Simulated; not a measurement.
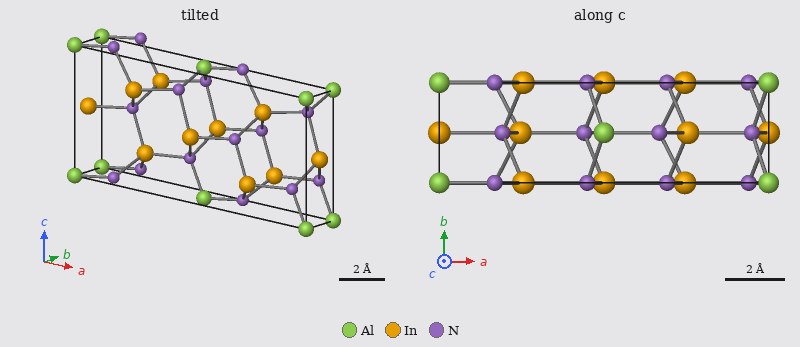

We look at a ball-and-stick model of the crystal slightly off an axis and along the c axis. The conventional unit cell is outlined; an atom on or near a face, edge or corner is repeated at each equivalent position.

AlIn3N4, space group Cm (No. 8), a = 11.36 Å, b = 3.41 Å, c = 5.94 Å, α = 90.00°, β = 99.89°, γ = 90.00°.

Theory: difference of finished runs, DFT, PBE, plane waves, PAW. Numerical settings: plane waves up to 420 eV.

> What is the band gap, if any?

A semiconductor at this level, with a gap of 0.26 eV.

It derives from a structure type filled with these elements by a generator (whether the compound takes this form wasn't checked). Earlier steps of the study may have refined or changed the cell and positions. It was run through an electronic-structure code as a DFT input.
